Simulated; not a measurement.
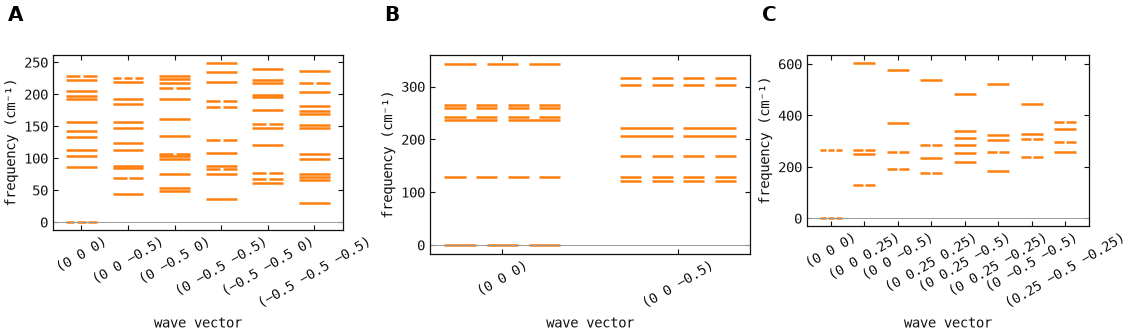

Each panel shows the phonon frequencies at several wave vectors (in fractions of the reciprocal vectors of the given cell) for one of these solids: Li, I4/mmm (No. 139), 20.3 Å³/atom; LiF, Fm-3m (No. 225), 8.4 Å³/atom; Mg₄Cd, Cmmm (No. 65), 24.7 Å³/atom.

How it was computed, with an electronic-structure code: harmonic phonon frequencies at the irreducible points of a q mesh with atoms at rest in the given cell, q in fractions of the reciprocal cell vectors, no long-range term at q = 0, imaginary frequencies are negative, the first points where there are many; plane waves with PAW datasets. Level: PBE, no spin polarisation.

Match the panels to the solids.

Answer. A is Mg₄Cd (modes from 0.0 to 248.4 cm⁻¹); B is Li (modes from 0.0 to 343.9 cm⁻¹); C is LiF (modes from 0.0 to 603.1 cm⁻¹).

For Li, limits of the calculation: metal sensitive to the k mesh.

For Mg₄Cd, limits of the calculation: metal sensitive to the k mesh.

Cost: 3 timed runs behind this (PBE phonon) needed 2.6 to 25 min of wall time each, on one thread of AMD EPYC 9R45 (Zen 5) or Arm Neoverse V1. The hosts were shared, and the program was a development build.
